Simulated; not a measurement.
System: cubic perovskite-type SrHfO₃, space group Pm-3m (No. 221), 5 atoms in the cell, relaxed with r2SCAN, then under −4 % hydrostatic strain; cubic a = 3.953 Å. Run without spin-orbit coupling: r2SCAN, built-in PAW set, 6×6×6 k mesh, 500 eV cutoff, fixed occupations. Run with it: r2SCAN, built-in PAW set, 6×6×6 k mesh, 500 eV cutoff, fixed occupations. Neither carries moments.

Without spin-orbit coupling the direct gap is 4.53 eV at Γ.

### What does spin-orbit coupling change near the gap?

The threefold valence top at Γ (six states with spin) splits into a fourfold level on top and a twofold one 0.40 eV below it, the split-off level. The vertical gap goes from 4.53 to 4.30 eV at Γ. The lowest empty level at Γ is threefold itself and splits by 0.25 eV. The smallest gap over all k points computed narrows from 4.53 eV (valence top at Γ, conduction bottom at Γ) to 4.30 eV.

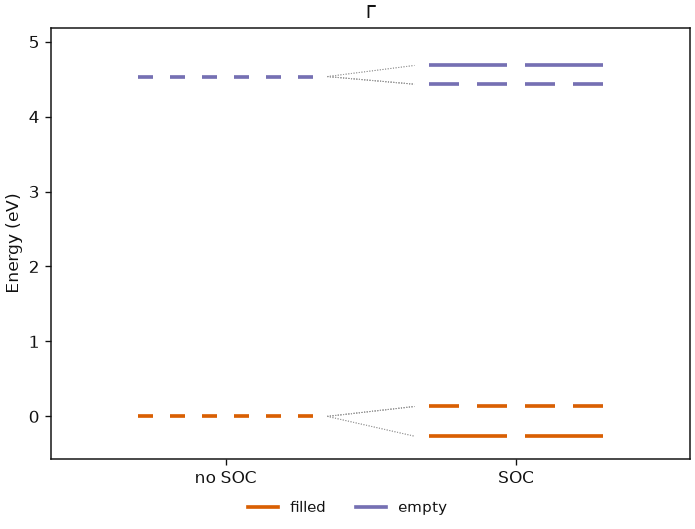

Levels at Γ, each bar one state with spin counted. Zero is the valence top without spin-orbit coupling, and the two sets are aligned on the mean of the six top valence states at Γ.

The PAW data sets were made with another functional. LDA, GGA and most meta-GGA functionals understate gaps. SrHfO3 is cubic only at high temperature; at room temperature it is distorted.

Time and hardware: of two timed runs behind this (inputs of 5 atoms), the shorter needed 3.4 s of wall time and the longer 9.8 s, on 2 threads of AMD EPYC 7R13 (Zen 3), plus one NVIDIA H100 GPU for one of the runs. Among them: r2SCAN single point, 3.4 s on 2 threads. The hosts were shared, and the program was a development build.
